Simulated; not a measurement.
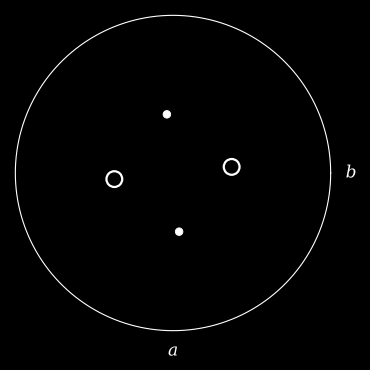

Stereographic projection: filled dots lie in the upper hemisphere, open rings in the lower. The c axis points at the viewer. The poles are all faces of one general form. Computed from the symmetry operations of a computed or model structure of composition BeH2, which need not be its known form.

Identify the point group and its elements.

Answer. -4 (S4), order 4, tetragonal system: one −4 axis.

Which physical properties does it allow?

Answer. It is not centrosymmetric; not polar, but piezoelectricity is allowed; it is not chiral.

The PBE cell relaxation behind this (24 atoms in its input) took 1.7 min (wall time) on one thread of Arm Neoverse V2, with a peak memory of 0.56 GiB. The host was shared with other jobs. The program was a development build.
